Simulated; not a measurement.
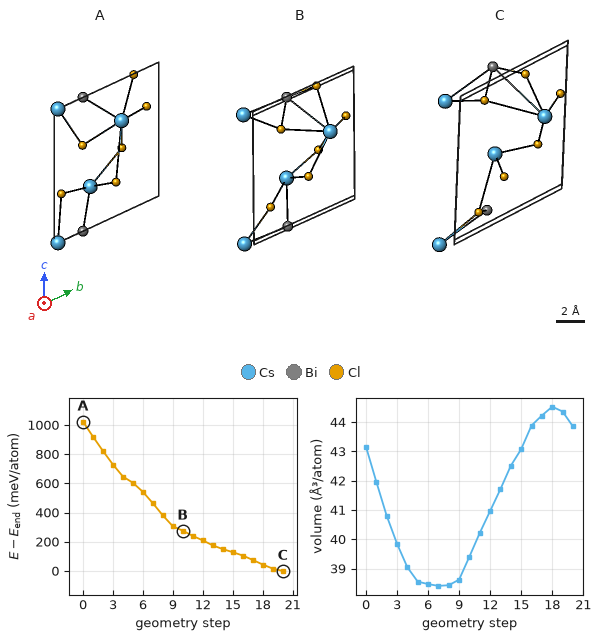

Frames of a relaxation of solid Cs₃BiCl₆ (built on the Pr3NF6-1 type type), marked on the history of the run. Style: ball-and-stick. Shown: the cell of the calculation, along the a axis.

These are results of DFT, PBEsol, plane waves, PAW, not measurements. Settings: plane-wave cutoff 420 eV; k-point mesh 4 × 4 × 2; occupations fermi dirac; smearing width 0.03 eV; no spin polarisation; cell and atoms relaxed; force threshold 0.01 eV/Å; at most 120 steps.

**What happens along the run?**

The run was cut off at its time limit before the relaxation converged, so the last structure is only a point on the way. Over 20 geometry steps the energy falls by 1023 meV per atom. Largest force component: 1.2 eV/Å at the start, 0.3 eV/Å at the end. The pressure goes from −1.46 to −0.23 GPa. The largest move relative to the cell is that of a Cl atom, 2.62 Å roughly along [−3 0 2]. Largest moves by element: Cl 2.62 Å, Cs 2.05 Å, Bi 1.27 Å. The volume changes by +1.6 %, with a 5.711 → 5.508 Å (−3.6 %), b 8.486 → 8.900 Å (+4.9 %), c 10.144 → 10.978 Å (+8.2 %), α 65.8° → 60.8°, β 75.5° → 69.9°, γ 89.7° → 85.5°. Among the contacts that change: Cl–Cs 3.656 → 6.153 Å, Bi–Cl 5.065 → 2.711 Å, Bi–Cs 3.358 → 5.332 Å, Bi–Cs 3.449 → 5.330 Å. New near contacts form: Bi–Cl (4.10 → 2.50 Å), Cl–Cs (5.21 → 3.86 Å). Near contacts open: Bi–Cs (3.32 → 4.41 Å), Cl–Cs (3.57 → 5.01 Å), Cl–Cs (3.57 → 5.08 Å), Cl–Cs (3.66 → 6.15 Å). Among the angles between lasting bonds that change: Cl–Cs–Cl 136.7° → 56.5°, Cl–Cs–Cl 96.1° → 154.4°, Cl–Cs–Cl 103.7° → 156.8°. The space group stays P1 (No. 1). Cost: 5.7 min on 4 threads of Intel(R) Xeon(R) Processor @ 2.70GHz, with other jobs on the host, peak memory 1.1 GiB. From step 0 to 10: Cl atoms move most (1.38 Å), volume −8.7 %, energy −747 meV per atom. From step 10 to 20: a Cl atom moves most (1.41 Å), volume +11.3 %, energy −276 meV per atom.
